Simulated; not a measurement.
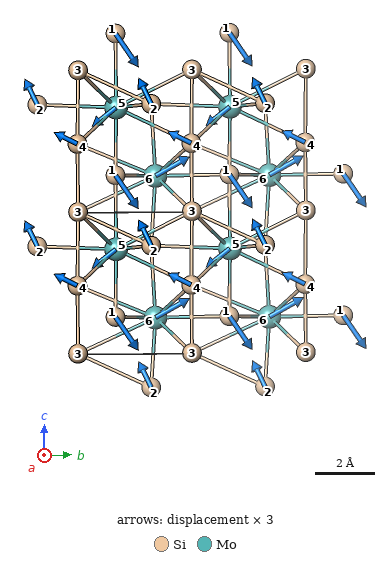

A relaxation of crystalline Si2Mo (built on the Cs2Pt-194 type type). The starting structure is drawn; blue arrows show the displacements (the part carried along by the change of the cell is left out), 3 times their true length.

The picture is a ball-and-stick view of the cell of the calculation, repeated 1 × 2 × 2 with one cell outlined, seen along the a axis.

Case: shaken.

Method: DFT, PBEsol, plane waves, PAW.

The input:
```yaml
crystal:
  lattice:
    - [4.359249527, 0.027910983, 0.0084169223]
    - [-2.1554531377, 3.8831294548, 0.009474002]
    - [0.0093751968, 0.0175978953, 4.8490243127]
  atoms:
    - { symbol: Si, position: [0.6636124156, 0.3304986867, 0.2630762075] }
    - { symbol: Si, position: [0.3446219212, 0.643847146, 0.7645489446] }
    - { symbol: Si, position: [-0.0006880784, 0.0019398715, 0.0054363203] }
    - { symbol: Si, position: [0.0034666353, -0.0036695032, 0.4853406579] }
    - { symbol: Mo, position: [0.6734475627, 0.3355787788, 0.7408578433] }
    - { symbol: Mo, position: [0.3431596026, 0.6812139224, 0.2564693359] }
kpoints:
  mp_grid: { grid: [6, 6, 4] }
hamiltonian:
  xc: pbesol
scf:
  occupations: { method: fermi_dirac, width: 0.05 }
relax:
  f_tol: 0.01
  cell: {}
  max_steps: 120
```

Launched with:
```bash
dft run input.yaml --threads 2 --pin off --max-ram 2211MiB --backend cpu --events-out ev --progress --plain --runs-dir out
```

Question: What happened in the run?

Answer: The atom that moves furthest relative to the cell is Si1 (0.47 Å roughly along [1 2 −2]). Largest moves by element: Si 0.47 Å, Mo 0.45 Å. The drawn cell changes as follows: a 4.359 → 4.173 Å (−4.3 %), b 4.441 → 4.785 Å (+7.7 %), c 4.849 → 4.829 Å (−0.4 %), α 89.7° → 74.6°, β 89.8° → 90.0°, γ 118.7° → 115.9°; the volume changes by +0.7 %. Some distances before and after: Si3–Mo6 2.922 → 3.926 Å, Si3–Mo5 2.905 → 3.828 Å, Si1–Si2 3.542 → 2.625 Å, Si1–Si2 (another image) 3.401 → 2.625 Å. Among the angles between lasting bonds that change: Si3–Si2–Mo6 68.7° → 105.5°, Mo5–Si1–Mo6 88.8° → 118.9°, Mo5–Si1–Mo6 89.7° → 118.9°. The space group (tolerance 0.01 Å) goes from P1 (No. 1) to Cm (No. 8). The energy falls by 2.597 eV per cell of the calculation in 16 accepted moves (21 points after the start). Largest force component: 1.6 eV/Å at the start, 0.0065 eV/Å at the end. Pressure: 4.89 GPa at the start and 0.00 GPa at the end. The line search rejected the trial steps at points 7, 11, 13 of the run, counted from 0. At 2 points the geometry stayed and the basis and grid were re-selected for the new cell (energy shift of 21.9 meV per cell of the calculation at most each time). Cost: 2.4 min on 2 threads of Arm Neoverse V2, with other jobs on the host, peak memory 0.43 GiB.
